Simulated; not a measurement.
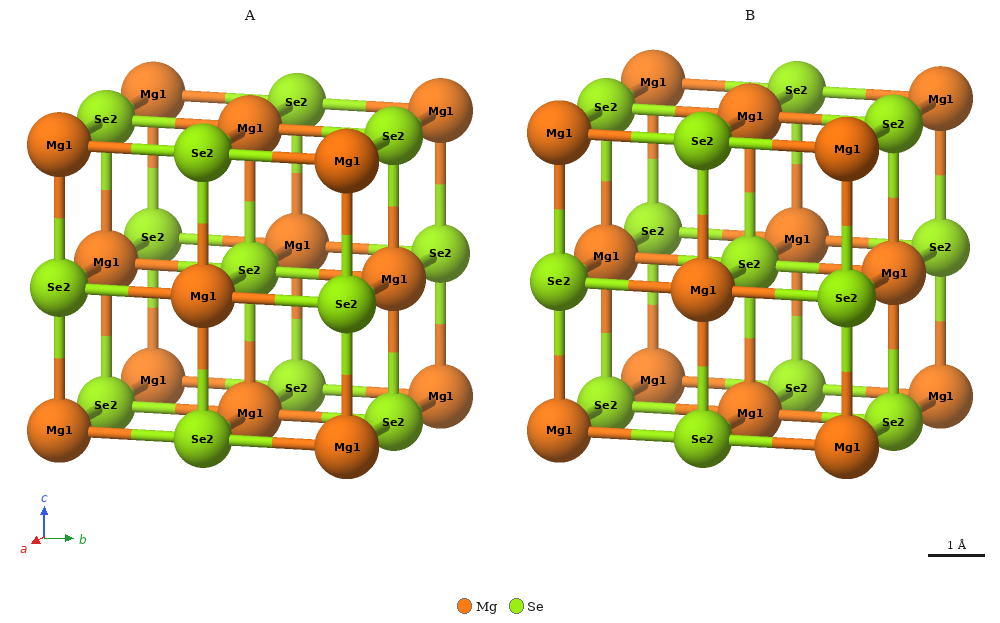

Two geometries of solid MgSe (built on the rocksalt type) at its r2SCAN-relaxed geometry: one is the relaxed structure, the other was perturbed away from it. The picture is a ball-and-stick view of the conventional cell (4 times the calculation's cell), seen slightly off an axis. Lengths and directions refer to the drawn axes.

Level of theory: DFT, r2SCAN, plane waves, PAW. Settings: plane-wave cutoff 500 eV; k-point mesh 8 × 8 × 8; occupations fixed; no spin polarisation.

Question: Which one is perturbed?

Answer: Structure A is the perturbed one. The cell is strained by −4.0 % along c and none across it (volume −4.0 %). The atoms were relaxed with r2SCAN under that strain, and this is a single point on that geometry. It costs 14.9 meV per atom. Pressure: 0.0 GPa before, 3.2 GPa after. The principal stresses (compression positive) are 6.3 GPa along c and 1.6 GPa across it. All forces vanish by symmetry. The band gap: 2.48 eV before, 2.36 eV after. Near-neighbour distances before and after: Mg–Se 2.736 → 2.627 to 2.736 Å. The space group (tolerance 0.01 Å) goes from Fm-3m (No. 225) to I4/mmm (No. 139).

Run times: of two timed runs behind this (r2SCAN single point; inputs of 2 atoms), the shorter took 3 s of wall time and the longer 3.8 s, on 2 threads (processor not recorded). The program was a development build.
